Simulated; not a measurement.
## W: single-point calculation

W (1 atom in the cell), computed with DFT, PBEsol, PAW with the program's default frozen-core files, scalar-relativistic, no spin polarisation.

Its volume is 0.85 times that of the source entry. It belongs to a series of runs on one base structure; here: volume scaled by 0.85, PAW files.

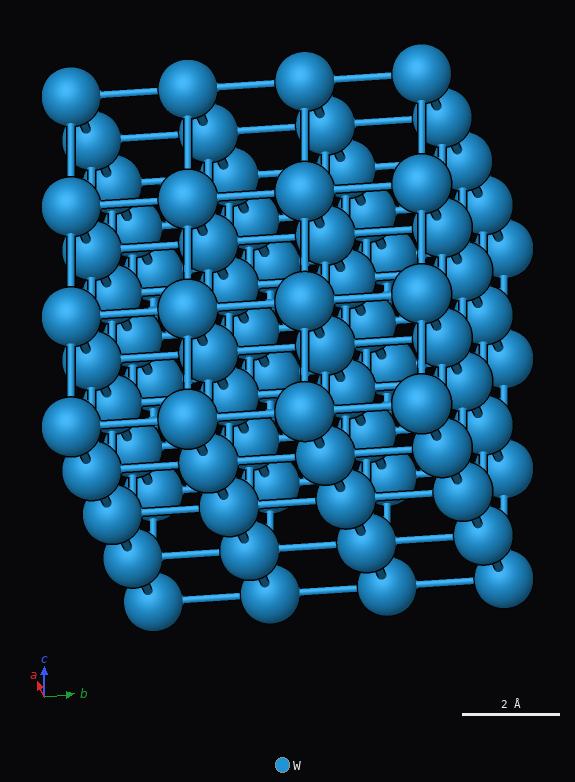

Figure 1. The input geometry (ball-and-stick view of the cell of the calculation, repeated 4 × 3 × 3, seen at an oblique angle). An atom can appear more than once, as a periodic image. Near neighbours in the periodic cell (some may lie outside the picture): W has 6 W at 2.47 Å.

**Results in brief**

- outcome: converged
- space group (tolerance 0.01 Å): Pm-3m (221)
- electrons treated: 14
- free energy: −10254.7094 eV
- Fermi energy: 23.524 eV
- pressure: 53.31 GPa
- largest force (length of the vector): under 0.001 eV/Å
- hardware: 1 thread of Arm Neoverse V1, 112 GiB of memory available, shared host
- wall time: 3.1 s
- peak memory: 0.29 GiB

Spin–orbit coupling is left out, which matters for W. The cell is under a pressure of 53 GPa at this level, so it is not at its equilibrium volume.

**Input file**
```yaml
crystal:
  lattice:
    - [2.4719052187, 0.0, 0.0]
    - [0.0, 2.4719052187, 0.0]
    - [0.0, 0.0, 2.4719052187]
  atoms:
    - { symbol: W, position: [0.0, 0.0, 0.0] }
kpoints:
  mp_grid: { grid: [16, 16, 16] }
scf:
  occupations: { method: fermi_dirac, width: 0.1 }
hamiltonian:
  xc: pbesol
  pseudopotentials: { kind: paw }
output:
  forces: true
  stress: true
  eigenvalues: true
  populations: true
  write_density: true
  write_potential: true
  elf: true
  volumetric_format: npy
```

Launch command:
```bash
dft run input.yaml --threads 1 --pin off --max-ram 2048MiB --backend cpu --events-out ev --progress --plain --runs-dir out
```

**The program's output**
```
Engine: dft, aarch64-unknown-linux-gnu
Pseudopotentials: kind: paw
Pseudopotential: W, paw, valence charge 14, recommended cutoff 420 eV (normal), W.paw
Functional definition: PBEsol
  exchange = pbesol_x
  correlation = pbesol_c
Crystal: 1 atoms, lattice volume = 15.104 Å³
Basis set: ecut = 420 eV, 305 PW (Γ), exchange–correlation on 36×36×36 points (8 copies of the dense FFT grid, shifted against one another)
Bands: 11, of which v1, the nominal top of the filled ones, is band 7 counted from 1 (6 counted from 0)
Symmetry: 48 space group operations
Space group: Pm-3m (ITA 221), of the structure as read, at distance tolerance 2.5e-5 Å
k-points: 165 of 4096
Non-local potential: W, projectors of the file, l = 0: 3, l = 1: 2, l = 2: 2, l = 3: 1
PAW form: soft (Blöchl's): semilocal exchange-correlation on the pseudo side does not see the compensation charge
PAW frozen core: W, regenerated for the run's functional, and the local potential with it (the file was generated under x = pbe(κ = 0.804, μ = 0.2195149727645171), c = pbe(β = 0.06672455060314922))
PAW one-centre angular grid: W, 590 points (default); XC on 64 Gauss nodes
Initial density: superposition of atomic densities (neutral atoms: chi_scale 0, normalization atom), corrected by the library's trained network
Initial wavefunctions: pseudopotential atomic-orbital guess
Functional: x = pbesol(κ = 0.804, μ = 0.12345679012345678), c = pbesol(β = 0.046)
SCF iter   1: F=—  HF=-10254.709854 eV  |F-HF|=—  |Δ(HF+E_count)|=         —  Δρ=6.19e-3  dr2=3.42e-3  ethr=1.77e-3  ⟨swp⟩=5.0  Hψ=10011  notcnv=0
preconditioner: auto → none  [metal: Δε(μ)=0.025 eV  Ē_g=9.435 eV  σ=0.100 eV  W_gap=0.06  n_scr=6 (ndim 8)  ℏωp=23.4 eV  f_vac=0.000  D(μ)=0.72/eV (n_scr^D=6)  sad-step TF]
SCF iter   2: F=—  HF=-10254.709404 eV  |F-HF|=—  |Δ(HF+E_count)|=   4.50e-4  Δρ=3.62e-3  dr2=1.06e-3  ethr=2.44e-5  ⟨swp⟩=1.4  Hψ=3256  notcnv=0
SCF iter   3: F=—  HF=-10254.709406 eV  |F-HF|=—  |Δ(HF+E_count)|=   1.94e-6  Δρ=3.85e-4  dr2=2.08e-5  ethr=7.59e-6  ⟨swp⟩=2.1  Hψ=2228  notcnv=0
SCF iter   4: F=—  HF=-10254.709391 eV  |F-HF|=—  |Δ(HF+E_count)|=   1.50e-5  Δρ=7.35e-5  dr2=1.74e-7  ethr=1.48e-7  ⟨swp⟩=2.7  Hψ=2739  notcnv=0
iter 5 did not close the SCF: its close was put off for the readings that it lacked (scf_convergence_deferred on its scf_iter line)
SCF iter   5: F=-10254.709391 eV  HF=-10254.709391 eV  |F-HF|=3.38e-8  |Δ(HF+E_count)|=   2.41e-7  Δρ=1.79e-5  dr2=4.06e-8  ethr=1.24e-9  ⟨swp⟩=2.0  Hψ=2821  notcnv=0
SCF iter   6: F=-10254.709391 eV  HF=-10254.709391 eV  |F-HF|=1.60e-10  |Δ(HF+E_count)|=   1.91e-8  Δρ=1.29e-6  dr2=2.18e-10  ethr=2.90e-10  ⟨swp⟩=5.8  Hψ=9845  notcnv=0
SCF 1 converged in 6 iterations: F = -10254.709391 eV  dr2 = 2.18e-10
  greatest PAW one-centre occupation: 1.000 electrons in one spin orbital (limit 2), on the W atom at site 0 (counted from 0), in its partial waves of l = 0
```

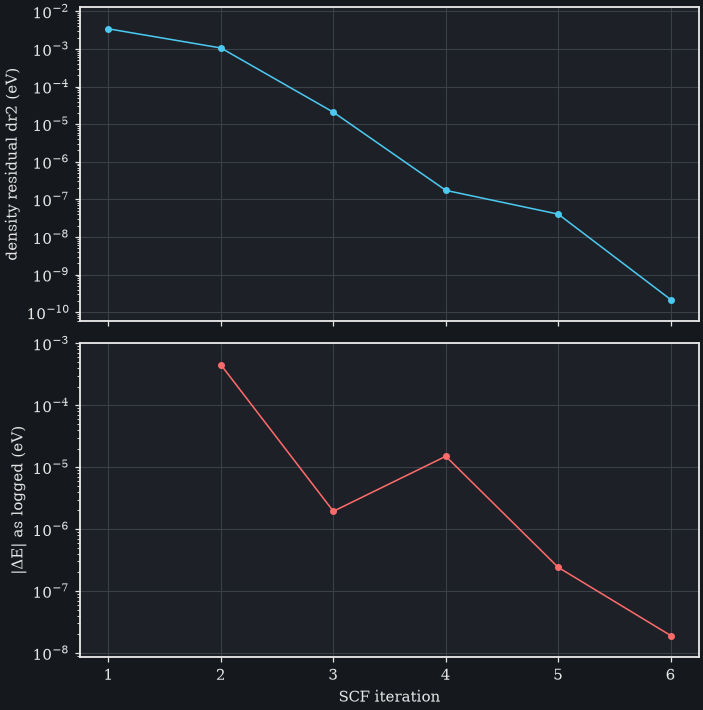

Figure 2. Convergence of the self-consistent field: density residual dr2 and size of the energy change against the SCF iteration. The residual falls at every step.

```
SCF converged after 6 iterations
Free energy (F): -10254.709391 eV
Harris-Foulkes:  -10254.709391 eV  (|F-HF|=1.60e-10)
Internal energy: -10254.685564 eV  (E = F + TS)
E sigma→0 (E₀):  -10254.697478 eV
Entropy (-TS):   -0.023827 eV (-23.827 meV/atom)
Fermi energy:    23.524205 eV
--- Per-component energies (eV) ---
  E_band       = -66.983413
  E_kinetic    = 457.503440
  E_local      = -628.592599  (includes V_loc(G=0)·N_el)
  E_nonlocal   = 7.079131
  E_hartree    = 233.211947
  E_xc         = -266.838116
  E_vxc        = -240.812183  (∫ρ·V_xc dr)
  E_paw        = -8437.510111  (= ΣΔE_a)
  E_vpaw       = -128.584597  (= ΣTr[D̂ρ^β])
  E_aug_tail   = -0.000066  (compensation charges beyond the density's cutoff)
  E_ewald      = -1619.760983
  E_core_change = 0.221792  (= ΣΔE_core)
  E_smearing   = -0.023827  (= −TS)
  E_closure    = 0.000000  (closes the sum)
  Σ components = -10254.709391   (vs F -10254.709391, Δ=0.00e0)
--- Forces (eV/Å), atoms counted from 1 ---
  atom   1  W      0.00000000     0.00000000     0.00000000
  max |Σ_I F_I| component: 1.03e-32 eV/Å
--- Stress (GPa, compression-positive) ---
       53.313532      -0.000000       0.000000
       -0.000000      53.313532      -0.000000
        0.000000      -0.000000      53.313532
  P = ⅓ Tr σ = 53.3135 GPa (533.135 kbar)
--- Band table (eV; the first three rows and the last of 165) ---
  k-point 0: bands = ["-50.3344", "-13.5987", "-13.5987", "-13.5987", "14.0518", "18.1333", "18.1333", "29.6772", "29.6772", "29.6772", "39.9559"]
  k-point 1: bands = ["-50.3266", "-13.6956", "-13.5907", "-13.5907", "14.2108", "18.1749", "18.3221", "29.3688", "29.3688", "29.6978", "39.1859"]
  k-point 2: bands = ["-50.3042", "-13.9659", "-13.5680", "-13.5680", "14.6454", "18.2953", "18.8885", "28.5888", "28.5888", "29.7572", "37.5883"]
  k-point 164: bands = ["-49.7244", "-15.2161", "-15.2161", "-15.2161", "18.4604", "18.4604", "18.4604", "30.4449", "33.6398", "33.6398", "38.1249"]
--- Löwdin populations: 1 site ---
  site symbol       q [e]
     0      W     13.9213
  spilling = 0.005625 (of n_electrons = 14.000000)
```

**File populations.tsv**
```
# site	symbol	l	j	q
# orbitals = lowdin
# n_electrons = 14.000000
# spilling = 0.005625
0	W	0_5S	-	1.938687
0	W	0_6S	-	0.810650
0	W	1_5P	-	5.960328
0	W	2_5D	-	5.211590
```

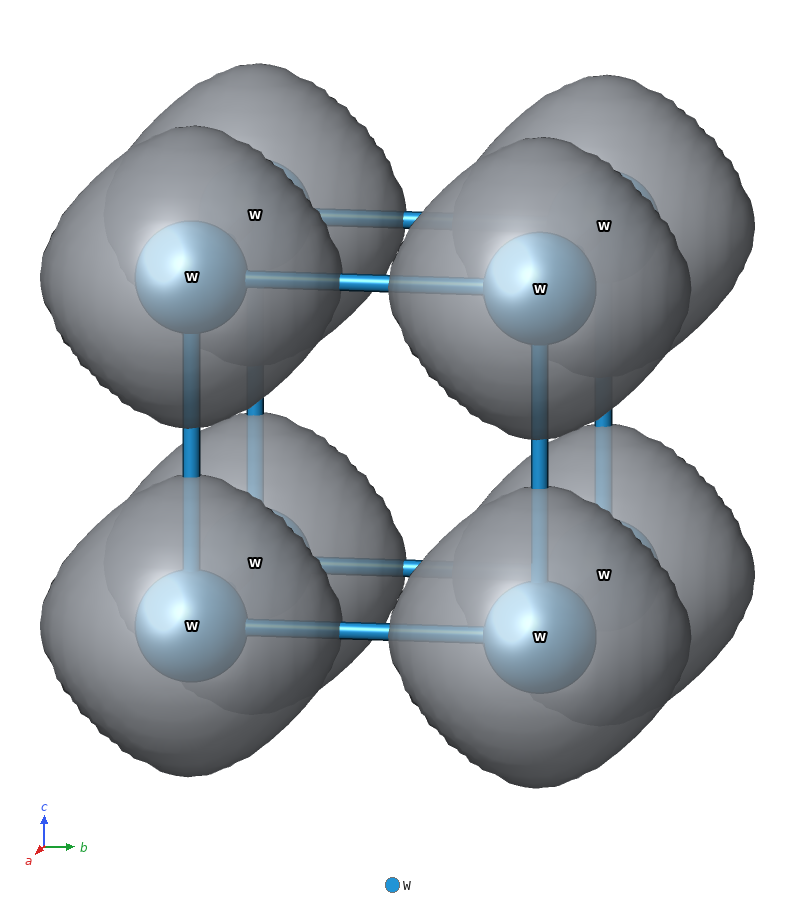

Figure 3. Isosurface of the valence pseudo-density at 0.8 e/Å³ (grey), seen slightly off an axis. Sticks mark near contacts. The outline is the cell set on symmetry axes. At this value the density breaks into separate islands; it holds about 70 % of the electrons treated as valence (semicore included). It is pinched off along the W–W (2.47 Å) contacts. On the grid the lowest density along these lines, outside the cores, is 0.66 e/Å³ (W–W, 2.47 Å). Core electrons are frozen (PAW), so the fields are smoothed inside the atomic spheres.

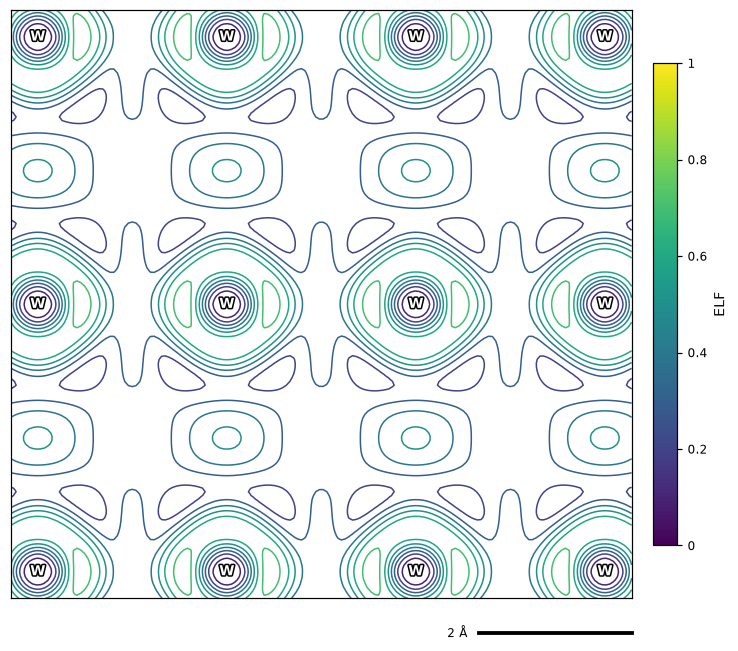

Figure 4. Electron localisation function on the (101) plane of the conventional cell. The section cuts through W sites. W–W (2.47 Å): the ELF is about 0.40 at the midpoint, which marks metallic bonding. The strong features right at W lie inside the PAW spheres (semicore, d or f shells) and say nothing about bonding.

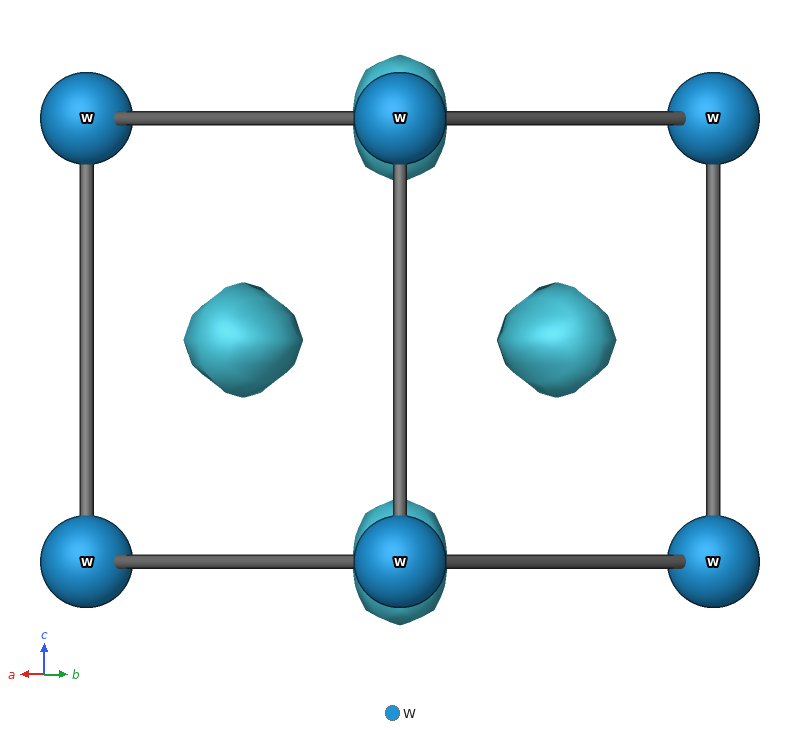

Figure 5. Isosurface of the electron localisation function at 0.45 (cyan), seen along [110]. Only the valence region is drawn (cores and ρ < 0.01 e/Å³ removed). Sticks mark near contacts. The outline is the cell set on symmetry axes.
